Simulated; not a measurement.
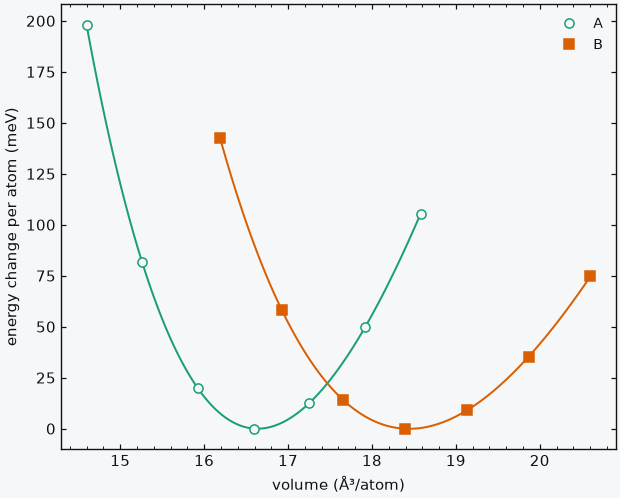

The figure compares two calculations of the energy against volume, each curve from its own zero. The first is for Au, space group Im-3m (No. 229).

The cell holds 1 atom.

Method: plane-wave DFT, scalar-relativistic PAW made under PBE with cores redone for the functional, no dispersion; the given relaxed cell is scaled uniformly, energy at zero smearing counts from the unscaled cell, pressure at the given Fermi-Dirac smearing is positive in compression. Level: revPBE, no spin polarisation.

| setting | value |
| --- | --- |
| wave cutoff | 420 eV |
| smearing width | 0.1 eV |
| k mesh | 15×15×15 |

In the second, the level changes from revPBE to LDA, each curve being scaled from that level's own relaxed cell.

Question: Which of A and B is the second calculation, and what did the change do?

Answer: A. The equilibrium volume falls from 18.44 to 16.63 Å³/atom (−10 %) and the bulk modulus rises from 123 to 190 GPa (+54 %). As usual, the local density approximation binds more tightly than this gradient-corrected functional.

V0 and the bulk modulus come from third-order Birch–Murnaghan fits.

Timing: 14 timed runs behind this took 0.69 to 1.9 s of wall time each (median 0.93 s), on 2 threads of Arm Neoverse V1 (where recorded). Some hosts were shared with other jobs. The program was a development build.
